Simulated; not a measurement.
One cell, run at 7 values of the smearing width.
Ce (Fm-3m, 1 atom in the cell); DFT, r2SCAN, plane waves (500 eV) with PAW, scalar-relativistic; 12×12×12 k-mesh, no spin polarisation, Fermi–Dirac smearing.
ΔE is the free energy less its value at the smallest setting, 0.01 eV.
Dashed lines or grey bands mark the tolerance: 1 meV/atom and 0.1 GPa.
On logarithmic panels, open markers lie below the reference value and filled ones above.
Values: 1 eV, 0.6 eV, 0.3 eV, 0.2 eV, 0.1 eV, 0.03 eV and 0.01 eV.

### How do the results converge (to 1 meV/atom and 0.1 GPa)?

The free energy at the last setting but one, 0.03 eV, is still more than 1 meV/atom from the smallest setting's value, so the scan doesn't show it converged. It is off by 4000 meV/atom at 1 eV, 150 meV/atom at 0.2 eV and 1.5 meV/atom at 0.03 eV (always below it). The pressure is within 0.1 GPa of the smallest setting's value from 0.03 eV down. It is off by 20 GPa at 1 eV, 4.1 GPa at 0.3 eV and 0.36 GPa at 0.1 eV. The free energy falls with the width because it holds the −TS term of the fractional occupations.

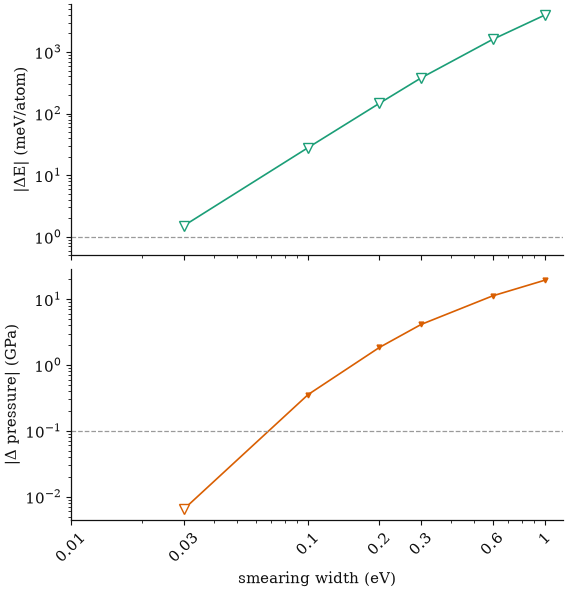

Run times: 7 timed runs behind this took 3.1 to 4.9 s of wall time each (median 3.5 s), on 2 threads of AMD EPYC 7R43 (Zen 3). Launch command: `dft run input.yaml --threads 2 --pin off --max-ram 5120MiB --backend cpu --events-out ev --progress --plain --runs-dir out`. The hosts were shared, so the times are rough. The program was a development build.
